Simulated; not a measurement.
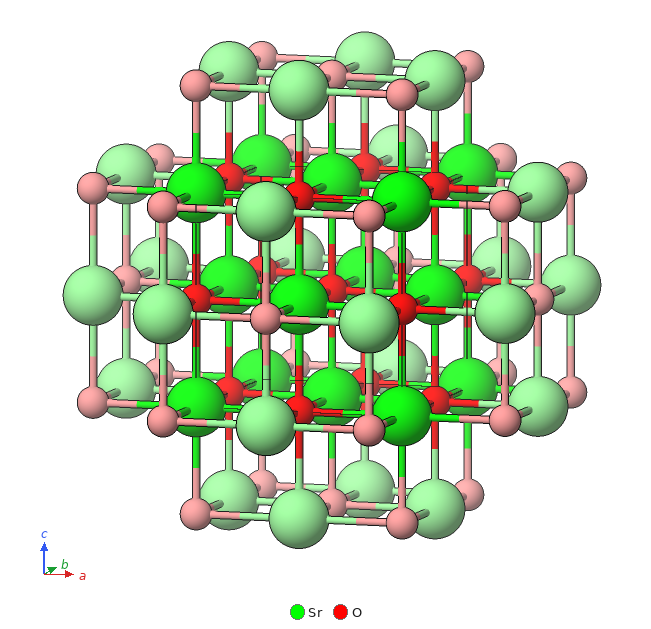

Structure drawing (ball-and-stick), viewed slightly off an axis. The edges of the conventional unit cell are marked. The first bonded neighbours in the surrounding cells are also shown, in fainter colours.

SrO, rock salt (NaCl type), space group Fm-3m (No. 225), a = 5.160 Å, b = 5.160 Å, c = 5.160 Å, α = 90.00°, β = 90.00°, γ = 90.00°. It goes back to a structure type filled with these elements by a generator (whether the compound takes this form wasn't checked). Earlier steps of the study may have refined or changed the cell and positions. It went into a calculation with the program.

This one geometry was computed with an electronic-structure code (DFT, plane waves, PAW) at three levels of theory: HSE06, r2SCAN and PBE. It was relaxed beforehand with r2SCAN.

Q: Which level gives the highest pressure at this volume, and what does that say about its equilibrium volume?

A: Highest: PBE (1.8 GPa), which points to the largest equilibrium volume. Lowest, with the smallest volume: HSE06 (-0.3 GPa) and r2SCAN (0.0 GPa). Levels within 0.5 GPa of each other can't be told apart.

Q: How does the band gap change with the level of theory?

A: PBE: a gap of 3.32 eV, indirect; r2SCAN: a gap of 3.80 eV, indirect; HSE06: a gap of 4.79 eV, indirect.

Q: Collect the results in a table.

A:
| level | cutoff (eV) | k-mesh of the run's cell | gap (eV) | pressure (GPa) |
| --- | --- | --- | --- | --- |
| HSE06 | 420 | 6×6×6 | 4.79 | -0.3 |
| r2SCAN | 500 | 8×8×8 | 3.80 | 0.0 |
| PBE | 420 | 8×8×8 | 3.32 | 1.8 |

Gaps are taken on the k-mesh, the band path or extra points of each run.

Wall times with 2 atoms in the input: PBE single point, 0.67 s; r2SCAN single point, 1.4 s; HSE06 single point, 15 s. They ran on 4 threads of Intel Xeon at 2.7 GHz. Launch command: `dft run input.yaml --threads 4 --pin off --max-ram 4608MiB --backend cpu --events-out ev --progress --plain --runs-dir out`. The times give a sense of scale, and aren't a controlled comparison. The hosts were shared, and the program was a development build.
